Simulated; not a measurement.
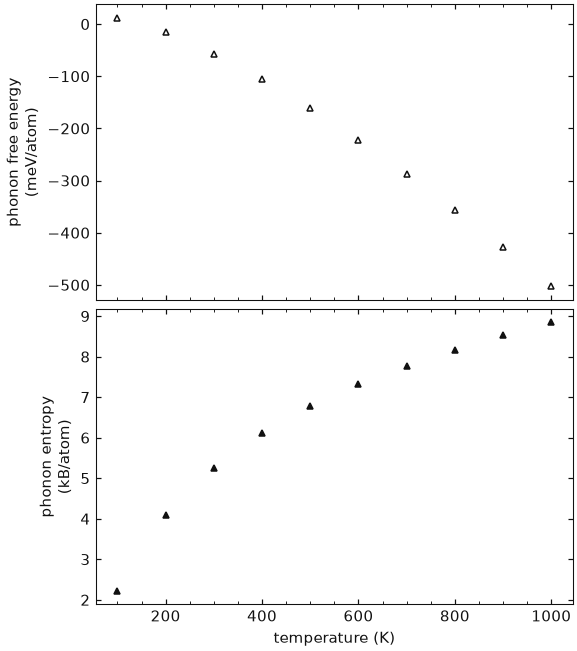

The picture above shows the phonon free energy and phonon entropy against temperature for ThSb₂, space group P4/nmm (No. 129) (cell built by us, not taken from a database).

Starting cell:
```xyz
6
Lattice="4.3708 0.0000 0.0000 0.0000 4.3708 0.0000 0.0000 0.0000 8.9669" Properties=species:S:1:pos:R:3 pbc="T T T"
Th    2.1854    0.0000    2.4802
Th    0.0000    2.1854    6.4867
Sb    2.1854    0.0000    5.7191
Sb    0.0000    2.1854    3.2478
Sb    0.0000    0.0000    0.0000
Sb    2.1854    2.1854    0.0000
```

How it was computed, with an electronic-structure code: plane-wave density functional theory, PAW datasets, Gaussian smearing 0.15 eV: harmonic lattice thermodynamics at fixed volume from displacements in the supercell given; kB is Boltzmann's constant. Level: PBEsol, no spin polarisation.

| setting | value |
| --- | --- |
| PAW set | soft_2 |
| wave cutoff | 420 eV |
| symmetry use | detected |
| k mesh of unit cell | 8×8×4 |
| supercell | (2, 2, 1) |

**What does the phonon free energy do across the range?**

It falls from 12 meV/atom at temperature 100 K to −503 meV/atom at 1000 K.

**Read off the course of the phonon entropy.**

It rises from 2.218 kB/atom at temperature 100 K to 8.843 kB/atom at 1000 K.

**What does the calculation give for the zero point phonon energy?**

19.5 meV/atom.

Limits of the calculation: a metal or a gap under 0.1 eV, low and unstable modes depend on mesh and smearing.

Timing: the PBEsol phonon run behind this took 9.3 min on 4 threads of Arm Neoverse V1, with a peak memory of 5.3 GiB. Command: `dft run input.yaml --threads 4 --pin off --max-ram 8192MiB --backend cpu --events-out ev --progress --plain --runs-dir out`. The host was shared, so the time is rough. The program was a development build.
